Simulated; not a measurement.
Ta (P6_3/mmc, No. 194): the geometry relaxed with DFT, PBE, plane waves (420 eV) with PAW, scalar-relativistic; the starting structure was generated, so it need not be a known form of this composition.

```
CELL_PARAMETERS angstrom
2.93823 0.00000 0.00000
-1.46911 2.54458 0.00000
0.00000 0.00000 10.05680
ATOMIC_POSITIONS crystal
Ta 0.00000 0.00000 0.00000
Ta 0.00000 0.00000 0.50000
Ta 0.33333 0.66667 0.25000
Ta 0.66667 0.33333 0.75000
```

> What will a dark-field STEM-like image along [001] show? Simulation: incoherent imaging, intensity Z^1.7 per atom, probe width 0.84 Å, thin sample. Shot noise was added.

The columns repeat on a hexagonal net with a repeat of 2.94 Å (plane group p6mm). The brightest columns hold 2 Ta per repeat; in falling brightness follow 1 Ta (about 50 %). Brightness is counted from the darkest point of the image. The shortest distance between visible columns is 1.70 Å in projection. Along the beam the structure repeats every 10.06 Å (by the cell; the image doesn't show it).

```csv
column,atoms along the beam per repeat,peak brightness
Ta,2 Ta,100 %
Ta,1 Ta,50 %
```

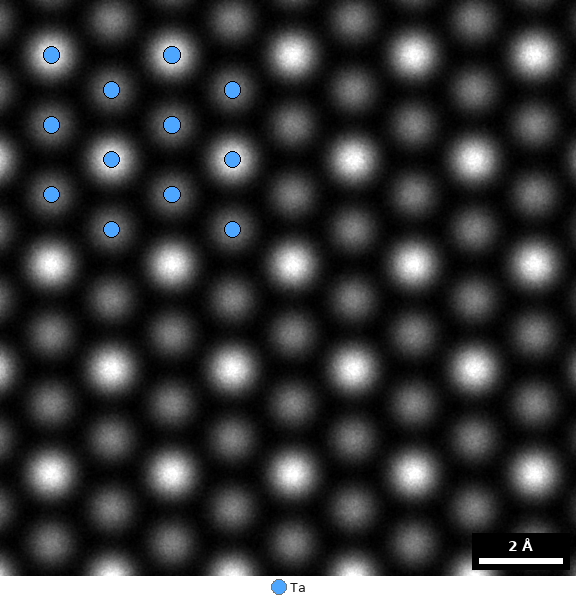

The simulated image, with the columns of the model marked in one corner.

Run time: the PBE relaxation behind this (4 atoms in its input) took 81 s of wall time on one thread of Intel Xeon Platinum 8259CL (Skylake/Cascade Lake). Command: `dft run input.yaml --threads 1 --pin off --max-ram 3584MiB --backend cpu --events-out ev --progress --plain --runs-dir out`. The host was shared, so the time is rough. The program was a development build.
